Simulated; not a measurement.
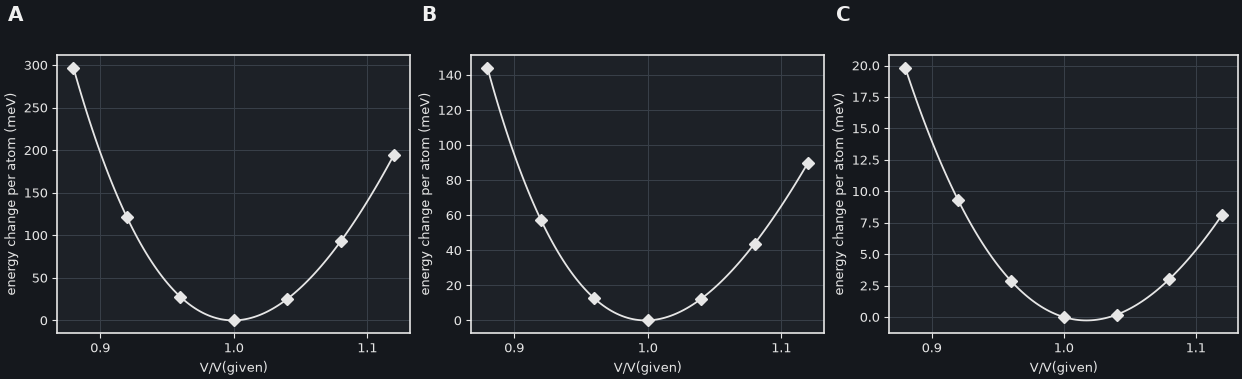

Each panel shows the energy change per atom against V/V(given) for one of these solids: Pd, P6/mmm (No. 191), 15.7 Å³/atom; Re, P6/mmm (No. 191), 15.2 Å³/atom; Sr, Fd-3m (No. 227), 110.4 Å³/atom.

Computed with an electronic-structure code: plane-wave DFT, scalar-relativistic PAW made under PBE with cores redone for the functional, no dispersion; the given relaxed cell is scaled uniformly, energy at zero smearing counts from the unscaled cell, pressure at the given Fermi-Dirac smearing is positive in compression. Level: PBE, no spin polarisation.

Which panel belongs to which solid?

A is Re (energy change per atom from 0 meV to 297 meV, V0 15.19 Å³/atom, B0 347 GPa); B is Pd (energy change per atom from 0 meV to 144 meV, V0 15.67 Å³/atom, B0 159 GPa); C is Sr (energy change per atom from 0.00 meV to 19.81 meV, V0 112.3 Å³/atom, B0 2.65 GPa).

Time and hardware: 21 timed runs behind this (PBE equation of state; inputs of 2 to 3 atoms) needed 4.3 to 20 s of wall time each (median 12 s), on one thread (processor not recorded). The program was a development build.
